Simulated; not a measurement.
Ir3O: band-structure calculation

The run: band-structure calculation of Ir3O (P-6m2, 4 atoms in the cell). Method and program: DFT PBE, scalar-relativistic, plane waves, PAW, no spin polarisation.

The structure was made by a generator, so it may or may not be a known phase.

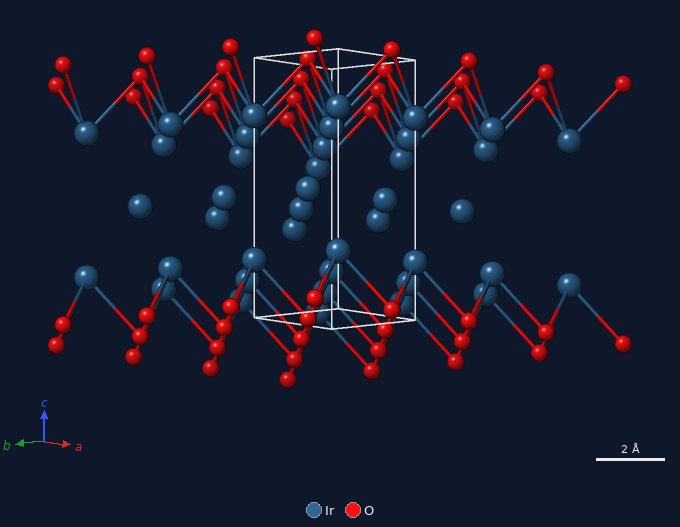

Fig. 1: The structure (ball-and-stick view of the cell of the calculation, repeated 3 × 3 × 1, seen at an oblique angle; bonded neighbours outside the cell are drawn too).

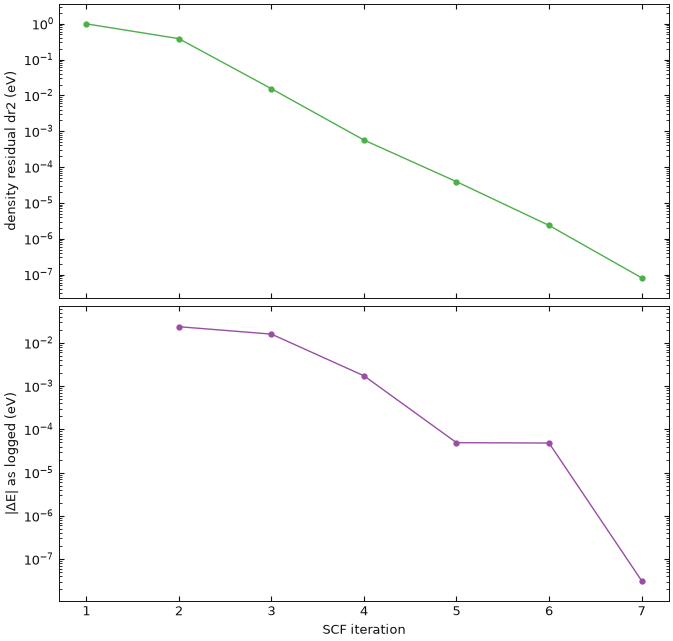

Fig. 2: Convergence of the self-consistent field: density residual dr2 and size of the energy change against the SCF iteration. The residual falls at every step.

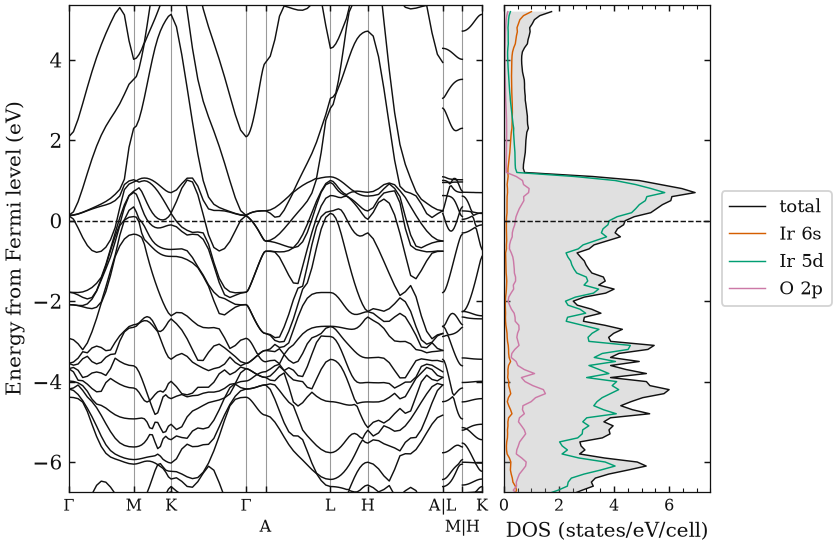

Fig. 3: Band structure along Γ–M–K–Γ–A–L–H–A|L–M|H–K and density of states (projected on Löwdin-orthogonalised atomic shells), with energies from the Fermi level. Bands cross the Fermi level: a metal at this level of theory.

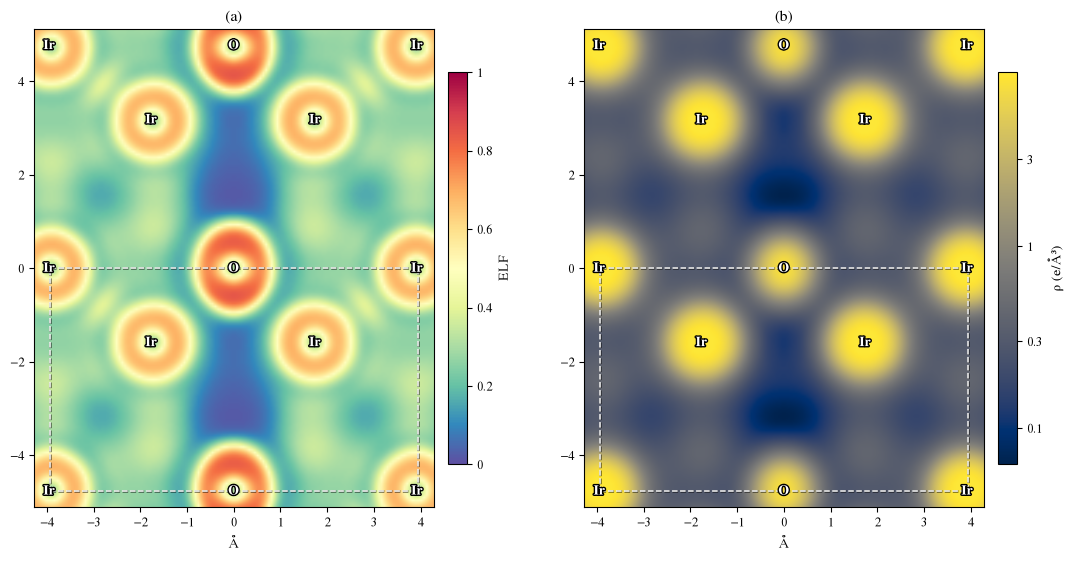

Fig. 4: (a) electron localisation function; (b) valence electron density on the (110) plane of the conventional cell. The plane passes through Ir and O nuclei. Ir–O (2.36 Å): ρ is about 0.45 e/Å³ halfway; the ELF is about 0.20 at the midpoint (a polar contact without a shared pair, in a metal). Away from the nuclei the density in this plane falls to 0.06 e/Å³ at its lowest. The strong features right at Ir lie inside the PAW spheres (semicore, d or f shells) and say nothing about bonding. In a PAW calculation such maps are meaningful between the atoms, not at the nuclei.

These pictures come from the run below.

The input:
```yaml
crystal:
  lattice:
    - [2.7520594116, 0.0, 0.0]
    - [-1.3760297058, 2.3833533632, 0.0]
    - [0.0, 0.0, 7.86894267]
  atoms:
    - { symbol: Ir, position: [0.3333333333, 0.6666666667, 0.5] }
    - { symbol: Ir, position: [0.0, 0.0, 0.7774548801] }
    - { symbol: Ir, position: [0.0, 0.0, 0.2225451199] }
    - { symbol: O, position: [0.3333333333, 0.6666666667, 0.0] }
basis:
  ecutwfc: 420
kpoints:
  mp_grid: { grid: [18, 18, 6] }
  band_path:
    path:
      - [[0.0, 0.0, 0.0], [0.5, 0.0, 0.0], [0.33333333, 0.33333333, 0.0], [0.0, 0.0, 0.0], [0.0, 0.0, 0.5], [0.5, 0.0, 0.5], [0.33333333, 0.33333333, 0.5], [0.0, 0.0, 0.5]]
      - [[0.5, 0.0, 0.5], [0.5, 0.0, 0.0]]
      - [[0.33333333, 0.33333333, 0.5], [0.33333333, 0.33333333, 0.0]]
    npoints: 14
hamiltonian:
  xc: pbe
scf:
  occupations: { method: gaussian, width: 0.1 }
  n_extra_bands: 10
output:
  forces: true
  stress: true
  eigenvalues: true
  populations: true
  dos: { projected: true, de: 0.02, nscf_kmesh: { grid: [22, 22, 8] } }
  bader: true
  write_density: true
  write_potential: true
  elf: true
  volumetric_format: npy
```

Run as:
```bash
dft run input.yaml --threads 1 --pin off --max-ram 2560MiB --backend cpu --events-out ev --progress --plain --runs-dir out
```

Log:
```
scf.n_extra_bands = 10 over 29 filled bands (N_el = 57.0): the run solves 39 bands
Engine: dft, aarch64-unknown-linux-gnu
Pseudopotentials: kind: paw
Pseudopotential: Ir, paw, valence charge 17, recommended cutoff 420 eV (normal), Ir.paw
Pseudopotential: O, paw, valence charge 6, recommended cutoff 420 eV (normal), O.paw
Functional definition: PBE
  parameter kappa = 0.804
  parameter beta = 0.06672455060314922
  exchange = pbe_x(kappa = kappa, mu = beta*pi^2/3)
  correlation = pbe_c(beta = beta)
Crystal: 4 atoms, lattice volume = 51.613 Å³
Basis set: ecut = 420 eV, 993 PW (Γ), exchange–correlation on 40×40×108 points (8 copies of the dense FFT grid, shifted against one another)
Bands: 39, of which v1, the nominal top of the filled ones, is band 29 counted from 1 (28 counted from 0)
Symmetry: 12 space group operations
Space group: P-6m2 (ITA 187), of the structure as read, at distance tolerance 3.7e-5 Å
k-points: 148 of 1944 (time reversal used)
Non-local potential: Ir, projectors of the file, l = 0: 3, l = 1: 2, l = 2: 2, l = 3: 1
Non-local potential: O, projectors of the file, l = 0: 2, l = 1: 2, l = 2: 1
PAW form: soft (Blöchl's): semilocal exchange-correlation on the pseudo side does not see the compensation charge
PAW one-centre angular grid: Ir, 590 points (default); XC on 64 Gauss nodes
PAW one-centre angular grid: O, 110 points (default); XC on 64 Gauss nodes
Initial density: superposition of atomic densities (neutral atoms: chi_scale 0, normalization atom), corrected by the library's trained network
Initial wavefunctions: pseudopotential atomic-orbital guess
Functional: x = pbe(κ = 0.804, μ = 0.2195149727645171), c = pbe(β = 0.06672455060314922)
SCF iter   1: F=—  HF=-36369.569434 eV  |F-HF|=—  |Δ(HF+E_count)|=         —  Δρ=2.11e-2  dr2=9.89e-1  ethr=1.77e-3  ⟨swp⟩=5.8  Hψ=21692  notcnv=0  defer=79
preconditioner: auto → Kerker (q_TF=auto, 2.774 Å⁻¹)  [metal: Δε(μ)=0.005 eV  Ē_g=11.489 eV  σ=0.100 eV  W_gap=0.03  n_scr=24 (ndim 8)  ℏωp=29.7 eV  f_vac=0.000  D(μ)=4.34/eV (n_scr^D=50)]
SCF iter   2: F=—  HF=-36369.545857 eV  |F-HF|=—  |Δ(HF+E_count)|=   2.36e-2  Δρ=1.17e-2  dr2=3.82e-1  ethr=1.74e-3  ⟨swp⟩=1.0  Hψ=6956  notcnv=0  defer=84
SCF iter   3: F=—  HF=-36369.529920 eV  |F-HF|=—  |Δ(HF+E_count)|=   1.59e-2  Δρ=1.80e-3  dr2=1.53e-2  ethr=6.71e-4  ⟨swp⟩=1.0  Hψ=5213  notcnv=0  defer=139
SCF iter   4: F=—  HF=-36369.528187 eV  |F-HF|=—  |Δ(HF+E_count)|=   1.73e-3  Δρ=5.99e-4  dr2=5.67e-4  ethr=2.69e-5  ⟨swp⟩=1.5  Hψ=5960  notcnv=0  defer=139
SCF iter   5: F=—  HF=-36369.528138 eV  |F-HF|=—  |Δ(HF+E_count)|=   4.92e-5  Δρ=1.94e-4  dr2=3.91e-5  ethr=9.95e-7  ⟨swp⟩=2.1  Hψ=6797  notcnv=0  defer=139
SCF iter   6: F=—  HF=-36369.528090 eV  |F-HF|=—  |Δ(HF+E_count)|=   4.82e-5  Δρ=5.12e-5  dr2=2.35e-6  ethr=6.86e-8  ⟨swp⟩=2.0  Hψ=7424  notcnv=0  defer=139
SCF iter   7: F=-36369.528090 eV  HF=-36369.528090 eV  |F-HF|=3.78e-10  |Δ(HF+E_count)|=   3.18e-8  Δρ=1.29e-5  dr2=8.15e-8  ethr=1.75e-10  ⟨swp⟩=12.0  Hψ=39567  notcnv=0
SCF 1 converged in 7 iterations: F = -36369.528090 eV  dr2 = 8.15e-8
  greatest PAW one-centre occupation: 1.000 electrons in one spin orbital (limit 2), on the Ir atom at site 0 (counted from 0), in its partial waves of l = 0
NSCF: frozen V_eff on 129 k-points
NSCF: frozen V_eff on 260 k-points
SCF converged after 7 iterations
Free energy (F): -36369.528090 eV
Harris-Foulkes:  -36369.528090 eV  (|F-HF|=3.78e-10)
Internal energy: -36369.505510 eV  (E = F + TS)
E sigma→0 (E₀):  -36369.516800 eV
Entropy (-TS):   -0.022580 eV (-5.645 meV/atom)
Fermi energy:    22.253462 eV
--- Per-component energies (eV) ---
  E_band       = -348.785169
  E_kinetic    = 2039.698128
  E_local      = -3918.822447  (includes V_loc(G=0)·N_el)
  E_nonlocal   = 267.112327
  E_hartree    = 1492.158331
  E_xc         = -875.170084
  E_vxc        = -991.081484  (∫ρ·V_xc dr)
  E_paw        = -27827.177774  (= ΣΔE_a)
  E_vpaw       = -730.019141  (= ΣTr[D̂ρ^β])
  E_aug_tail   = 0.002357  (compensation charges beyond the density's cutoff)
  E_ewald      = -7547.306348
  E_smearing   = -0.022580  (= −TS)
  E_closure    = 0.000000  (closes the sum)
  Σ components = -36369.528090   (vs F -36369.528090, Δ=0.00e0)
--- Forces (eV/Å), atoms counted from 1 ---
  atom   1  Ir     0.00000000    -0.00000000    -0.00000000
  atom   2  Ir    -0.00000000     0.00000000     0.00008326
  atom   3  Ir    -0.00000000     0.00000000    -0.00008326
  atom   4  O      0.00000000     0.00000000     0.00000000
  max |Σ_I F_I| component: 3.05e-16 eV/Å
--- Stress (GPa, compression-positive) ---
        0.003561      -0.000000      -0.000000
        0.000000       0.003561       0.000000
       -0.000000       0.000000      -0.018607
  P = ⅓ Tr σ = -0.0038 GPa (-0.038 kbar)
--- Band table (eV; the first three rows and the last of 148) ---
  k-point 0: bands = ["-70.8115", "-70.5148", "-70.5128", "-27.9348", "-27.4333", "-27.3846", "-27.3846", "-27.2568", "-27.1272", "-27.1272", "-27.1202", "-27.1202", "2.5203", "12.2904", "12.8696", "14.5577", "17.8643", "18.0688", "18.0688", "18.2681", "18.5748", "18.5748", "18.7063", "18.7063", "19.3284", "20.1676", "20.1676", "20.4750", "20.4750", "22.3799", "22.3799", "22.3893", "22.3893", "24.3429", "30.0053", "33.9231", "35.3161", "36.3634", "38.0401"]
  k-point 1: bands = ["-70.8115", "-70.5148", "-70.5128", "-27.9355", "-27.4299", "-27.3846", "-27.3846", "-27.2594", "-27.1274", "-27.1274", "-27.1200", "-27.1200", "2.5216", "12.0490", "13.1972", "14.5498", "17.7429", "18.0885", "18.0885", "18.3486", "18.4997", "18.4997", "18.7979", "18.7979", "19.1641", "19.9005", "19.9005", "20.7798", "20.7798", "22.2276", "22.2276", "22.4646", "22.4646", "24.6877", "29.4750", "34.3915", "35.4191", "36.2843", "38.2173"]
  k-point 2: bands = ["-70.8115", "-70.5149", "-70.5126", "-27.9371", "-27.4230", "-27.3846", "-27.3846", "-27.2648", "-27.1278", "-27.1278", "-27.1197", "-27.1197", "2.5243", "11.7847", "13.6648", "14.5189", "17.5293", "18.1368", "18.1368", "18.4051", "18.4051", "18.4564", "18.8739", "18.9394", "18.9394", "19.5966", "19.5966", "21.1960", "21.1960", "21.9832", "21.9832", "22.4949", "22.4949", "25.5196", "28.3976", "35.1477", "35.6994", "36.2484", "38.3347"]
  k-point 147: bands = ["-70.7688", "-70.4741", "-70.4739", "-27.8049", "-27.7948", "-27.7695", "-27.4967", "-27.4936", "-27.4632", "-27.4011", "-27.3495", "-27.2760", "3.7653", "15.2914", "15.4897", "15.6806", "16.2481", "16.7239", "17.0448", "17.1098", "17.7486", "18.2315", "18.8417", "19.8586", "19.9917", "19.9989", "21.9507", "22.2892", "22.4970", "22.8660", "22.9612", "26.9688", "28.2926", "29.1026", "30.2580", "30.7651", "32.0045", "32.2582", "33.7587"]
--- Löwdin populations: 4 sites ---
  site symbol       q [e]
     0     Ir     16.7168
     1     Ir     16.5259
     2     Ir     16.5259
     3      O      6.7073
  spilling = 0.009195 (of n_electrons = 57.000000)
--- Bader charges: 4 sites ---
  site symbol  charge [e]  shift [e]
     0     Ir      0.0828     0.0000
     1     Ir      0.3493     0.0004
     2     Ir      0.3493     0.0004
     3      O     -0.7813     0.0008
  estimated error of the sums over rays = 3.2e-4 e
```

File bader_charges.tsv:
```
# site	symbol	x_ang	y_ang	z_ang	partial_charge_e	electrons	volume_ang3	relative_density_drop	shared_charge_e	partial_wave_shift_e
# quadrature_error_electrons = 3.2e-4
0	Ir	0.0000	1.5889	3.9345	0.08277	76.91723	14.17	-	0.08277	0.00004
1	Ir	0.0000	0.0000	6.1177	0.34927	76.65073	14.17	-	0.34927	0.00037
2	Ir	0.0000	0.0000	1.7512	0.34928	76.65072	14.17	-	0.34928	0.00037
3	O	0.0000	1.5889	0.0000	-0.78132	8.78132	9.10	-	-0.78132	0.00078
```

File populations.tsv:
```
# site	symbol	l	j	q
# orbitals = lowdin
# n_electrons = 57.000000
# spilling = 0.009195
0	Ir	0_5S	-	1.988922
0	Ir	0_6S	-	0.940982
0	Ir	1_5P	-	5.996631
0	Ir	2_5D	-	7.790268
1	Ir	0_5S	-	1.991305
1	Ir	0_6S	-	0.829860
1	Ir	1_5P	-	5.996312
1	Ir	2_5D	-	7.708378
2	Ir	0_5S	-	1.991305
2	Ir	0_6S	-	0.829860
2	Ir	1_5P	-	5.996312
2	Ir	2_5D	-	7.708378
3	O	0_2S	-	1.941731
3	O	1_2P	-	4.765617
```

Summary:

| quantity | value |
| --- | --- |
| outcome | converged |
| space group (tolerance 0.01 Å) | P-6m2 (187) |
| electrons treated | 57 |
| free energy | −36369.5281 eV |
| Fermi energy | 22.253 eV |
| gap on the k-point mesh | none (metallic) |
| pressure | 0.00 GPa |
| largest force (length of the vector) | under 0.001 eV/Å |
| hardware | 1 thread of Arm Neoverse V1, 24 GiB of memory available, shared host |
| wall time | 99 s |
| peak memory | 0.55 GiB |

Remarks:

Spin–orbit coupling is left out, which matters for Ir. The cell holds an odd number of electrons but the run has no spin polarisation.
